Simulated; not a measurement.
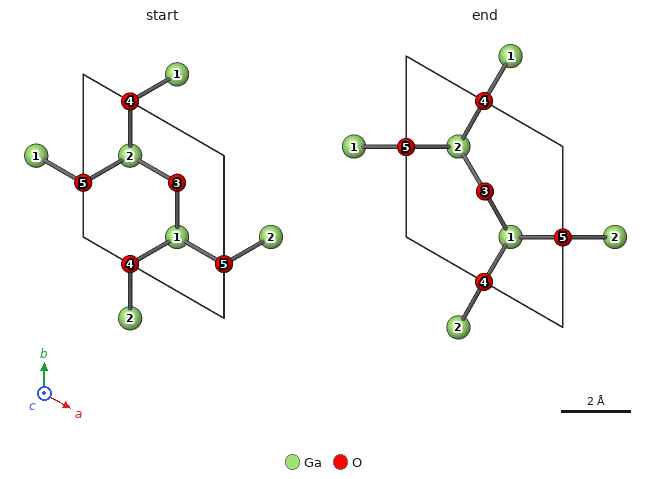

The structure of a crystal of Ga₂O₃ (a generated structure, set up in P-62m) (coarse preliminary run) before (left) and after (right) a relaxation, at one scale.

A ball-and-stick model of the cell of the calculation, seen along the c axis.

These are results of DFT PBE, scalar-relativistic, plane waves, PAW, not measurements. (plane-wave cutoff 420 eV; k-point mesh 6 × 6 × 6; occupations gaussian; smearing width 0.1 eV; no spin polarisation; cell and atoms relaxed; force threshold 0.04 eV/Å; at most 70 steps)

**Summarise the run.**

The energy falls by 262 meV per atom in 8 accepted moves (10 points after the start). The largest force component goes from 1.6 to 0.0033 eV/Å. Pressure: 0.28 GPa at the start and 0.22 GPa at the end. At 2 points the geometry stayed and the basis and grid were re-selected for the new cell (energy shift of 30.9 meV per atom at most each time). The largest moves relative to the cell, 0.87 Å, are those of O3, O4 and O5. O4 goes along +a. Ga stays in place. The volume changes by +22.1 %, with a = b 4.754 → 5.287 Å (+11.2 %), c 2.690 → 2.655 Å (−1.3 %). Some distances before and after: Ga1–O3 2.079 → 2.023 Å. Among the angles between lasting bonds that change: Ga1–O3–Ga2 135.2° → 179.1°, Ga1–O3–Ga2 82.6° → 98.0°. The space group, which depends on the tolerance, stays P-62m (No. 189).

Time and hardware: the PBE cell relaxation behind this (5 atoms in its input) took 64 s (wall time) on one thread of Arm Neoverse V1, with a peak memory of 0.36 GiB. The command was `dft run input.yaml --threads 1 --pin off --max-ram 2048MiB --backend cpu --events-out ev --progress --plain --runs-dir out`. The host was shared, so the time is rough. The program was a development build.
